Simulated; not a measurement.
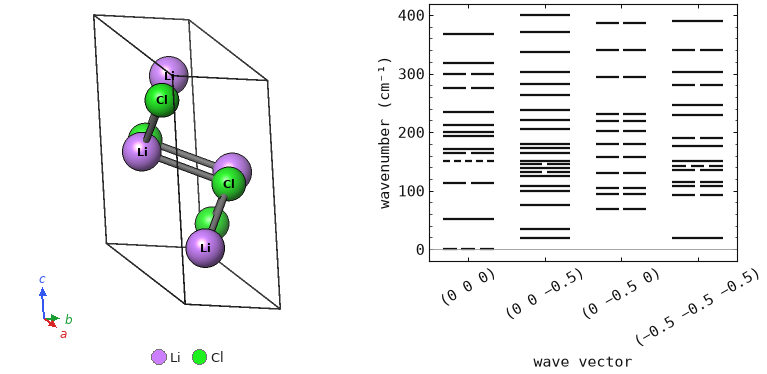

Plotted: phonon frequencies at several wave vectors (in fractions of the reciprocal vectors of the given cell) for LiCl, space group I4/mcm (No. 140) (cell built by us, not taken from a database). Imaginary frequencies are drawn as negative. The cell is drawn beside the plot.

Structure:
```yaml
crystal:
  lattice:
    - [-4.17120, 4.17120, 2.59331]
    - [4.17120, -4.17120, 2.59331]
    - [4.17120, 4.17120, -2.59331]
  atoms:
    - { symbol: Li, position: [0.14246, 0.64246, 0.78492] }
    - { symbol: Li, position: [0.85754, 0.35754, 0.21508] }
    - { symbol: Li, position: [0.35754, 0.14246, 0.50000] }
    - { symbol: Li, position: [0.64246, 0.85754, 0.50000] }
    - { symbol: Cl, position: [0.84848, 0.65152, 0.50000] }
    - { symbol: Cl, position: [0.15152, 0.34848, 0.50000] }
    - { symbol: Cl, position: [0.65152, 0.15152, 0.80304] }
    - { symbol: Cl, position: [0.34848, 0.84848, 0.19696] }
```

Computed with an electronic-structure code: harmonic phonon frequencies at the irreducible points of a q mesh with atoms at rest in the given cell, q in fractions of the reciprocal cell vectors, no long-range term at q = 0, imaginary frequencies are negative, the first points where there are many; plane waves with PAW datasets. Level: PBE, no spin polarisation.

```csv
setting,value
wave cutoff,420 eV
k mesh,6×6×6
occupations,fixed
pressure,0 GPa
phonon method,linear response
q mesh,2×2×2
```

Are there unstable modes?

Answer. No frequency is imaginary, so the structure is stable to these displacements at the wave vectors computed.

Where does the highest mode lie?

Answer. The highest mode among the wave vectors computed lies at 399.4 cm⁻¹, at (0 0 −0.5) (at the zone centre itself the field of polar modes is left out).

Cost: a run of the PBE phonon calculation behind this needed 8.2 min on 4 threads of Intel Xeon Platinum 8259CL (Skylake/Cascade Lake), with a peak memory of 2.6 GiB. Launch command: `dft run input.yaml --threads 4 --pin off --max-ram 8192MiB --backend cpu --events-out ev --progress --plain --runs-dir out`. The host was shared, so the time is rough. The program was a development build.
